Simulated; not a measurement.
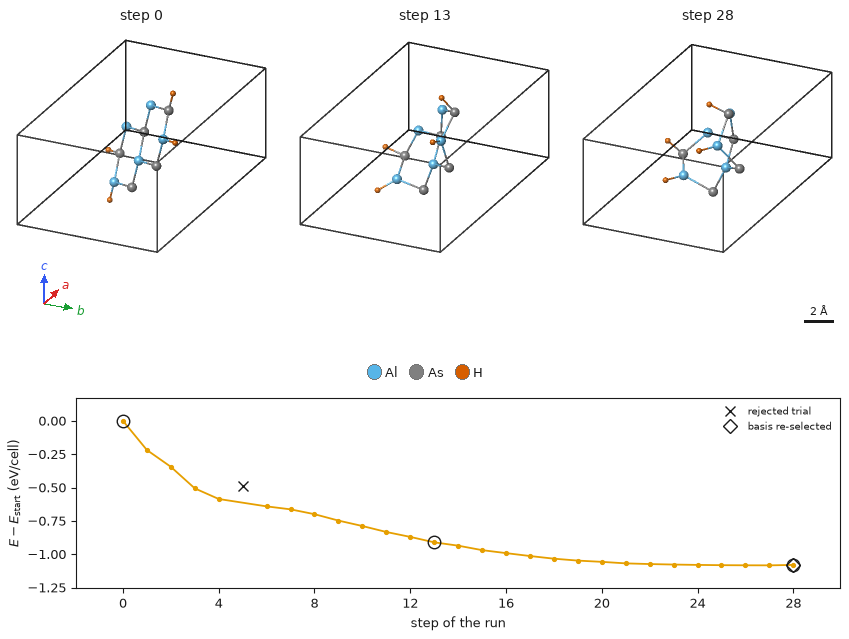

Frames of a relaxation of a wire of composition Al5As5H4, marked on the history of the run. Style: ball-and-stick. Shown: the cell of the calculation, with the vacuum cut short, from a free direction.

Case: armchair ribbon, 5 formula units a period, edges capped with H.

All numbers below come from DFT PBE, scalar-relativistic, plane waves, PAW. Set-up: plane-wave cutoff 420 eV; k-point mesh 1 × 1 × 5; occupations gaussian; smearing width 0.05 eV; no spin polarisation; cell relaxed at fixed a, b, alpha, beta, gamma; force threshold 0.02 eV/Å; at most 45 steps.

Question: What happens along the run?

Answer: The largest moves relative to the centre of the atoms, 3.35 Å, are those of H atoms. Largest moves by element: H 3.35 Å, As 1.86 Å, Al 1.69 Å. Along the periodic axis the drawn cell goes c 7.029 → 6.698 Å (−4.7 %). Near-neighbour distances that change, for instance: Al–As 2.384 → 2.446 Å, Al–As 2.384 → 2.420 Å, As–H 1.520 → 1.536 Å. Bond angles that change, for instance: Al–As–Al 116.7° → 91.4°, Al–As–H 116.7° → 91.6°, Al–As–H 116.7° → 96.8°. The energy falls by 1.080 eV per cell of the calculation in 26 accepted moves (28 points after the start). Largest force component: 0.34 eV/Å at the start, 0.017 eV/Å at the end. The line search rejected the trial step at point 5 of the run, counted from 0. At 1 point the geometry stayed and the basis and grid were re-selected for the new cell (energy shift of 3.3 meV per cell of the calculation at most each time). Energy changes below include the shifts from bases selected anew. From step 0 to 13: H atoms move most (1.82 Å), energy −0.911 eV per cell of the calculation. From step 13 to 28: H atoms move most (1.84 Å), energy −0.169 eV per cell of the calculation.

| step | E − E(0), meV/atom | largest force component, eV/Å | note |
| --- | --- | --- | --- |
| 0 | 0.00 | 0.3423 |  |
| 1 | -15.61 | 0.3431 |  |
| 2 | -24.60 | 0.3597 |  |
| 3 | -36.15 | 0.2283 |  |
| 4 | -41.83 | 0.3513 |  |
| 5 | -34.90 | 1.2961 | rejected |
| 6 | -45.79 | 0.1100 |  |
| 7 | -47.38 | 0.1024 |  |
| 8 | -49.97 | 0.0607 |  |
| 9 | -53.40 | 0.0941 |  |
| 10 | -56.31 | 0.1863 |  |
| 11 | -59.50 | 0.1883 |  |
| 12 | -62.13 | 0.1812 |  |
| 13 | -65.04 | 0.1107 |  |
| 14 | -66.83 | 0.1723 |  |
| 15 | -69.22 | 0.1385 |  |
| 16 | -70.82 | 0.1564 |  |
| 17 | -72.37 | 0.1442 |  |
| 18 | -73.80 | 0.1104 |  |
| 19 | -74.82 | 0.1673 |  |
| 20 | -75.49 | 0.2315 |  |
| 21 | -76.31 | 0.1237 |  |
| 22 | -76.67 | 0.1684 |  |
| 23 | -76.94 | 0.0783 |  |
| 24 | -77.13 | 0.0438 |  |
| 25 | -77.28 | 0.0110 |  |
| 26 | -77.34 | 0.0325 |  |
| 27 | -77.37 | 0.0173 |  |
| 28 | -77.14 | 0.0172 | same geometry, new basis |

Timing: the PBE cell relaxation behind this (14 atoms in its input) took 5.4 min of wall time on 4 threads of Arm Neoverse V1, with a peak memory of 1.6 GiB. The command was `dft run input.yaml --threads 4 --pin off --max-ram 11264MiB --backend cpu --events-out ev --progress --plain --runs-dir out`. The host was shared with other jobs. The program was a development build.
